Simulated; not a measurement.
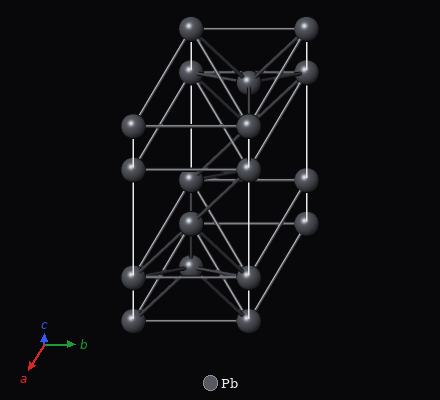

Pb (R-3m, No. 166): the geometry relaxed with DFT r2SCAN, scalar-relativistic, plane waves, PAW; the starting structure was generated, so it need not be a known form of this composition.

```cif
data_structure
_symmetry_space_group_name_H-M 'P 1'
_symmetry_Int_Tables_number 1
_cell_length_a 3.5257
_cell_length_b 3.5257
_cell_length_c 26.0117
_cell_angle_alpha 90.000
_cell_angle_beta 90.000
_cell_angle_gamma 120.000
_cell_volume 280.02
loop_
_atom_site_label
_atom_site_type_symbol
_atom_site_fract_x
_atom_site_fract_y
_atom_site_fract_z
_atom_site_occupancy
Pb1 Pb 0.00000 0.00000 0.00000 1
Pb2 Pb 0.33333 0.66667 0.89001 1
Pb3 Pb 0.00000 0.00000 0.77666 1
Pb4 Pb 0.66667 0.33333 0.33333 1
Pb5 Pb 0.00000 0.00000 0.22334 1
Pb6 Pb 0.66667 0.33333 0.10999 1
Pb7 Pb 0.33333 0.66667 0.66667 1
Pb8 Pb 0.66667 0.33333 0.55667 1
Pb9 Pb 0.33333 0.66667 0.44333 1
```

> What will an iDPC-like image along [211] show? Simulated as the projected potential of neutral atoms (B = 0.3 Å²) blurred by a 0.67 Å probe, the thin-sample limit of integrated differential phase contrast. Shot noise and the speckle of an amorphous layer were added.

The columns repeat on a centred rectangular net of 3.53 × 5.95 Å (plane group c2mm). All columns are alike (Pb). The shortest distance between visible columns is 1.33 Å in projection. Along the beam the structure repeats every 8.91 Å (by the cell; the image doesn't show it).

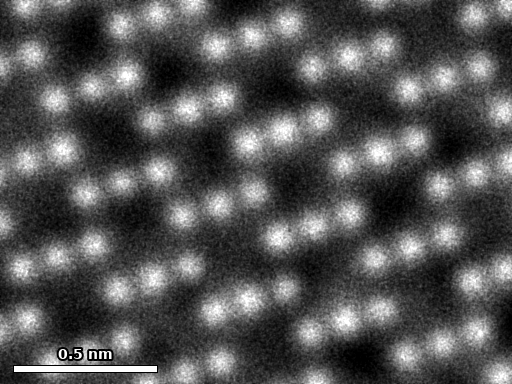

The simulated image.

The r2SCAN cell relaxation behind this (3 atoms in its input) took 1.9 min of wall time on 4 threads (processor not recorded). The program was a development build.
